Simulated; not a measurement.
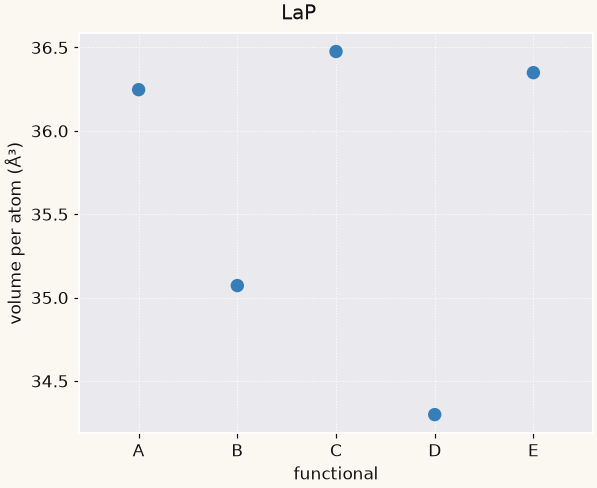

The plot gives the computed volume per atom by functional for LaP. The labels are replaced by letters. In alphabetical order the cases are: HSE06; LDA; PBE; PBEsol; r2SCAN.

Computed with an electronic-structure code: relaxed lattice of one prototype by several density functionals, zero stress, symmetry kept, spin-unpolarised plane waves.

```
            setting       value
          prototype  zincblende
      atoms in cell           2
periodic directions           3
```

### Which letter stands for which functional?

A: HSE06 (36.2 Å³); B: PBEsol (35.1 Å³); C: r2SCAN (36.5 Å³); D: LDA (34.3 Å³); E: PBE (36.3 Å³).

Timing: 5 timed runs behind this (inputs of 2 atoms) took 3.6 to 41 s of wall time each (median 5.4 s), on 2 threads of Arm Neoverse V2. The hosts were shared with other jobs. The program was a development build.
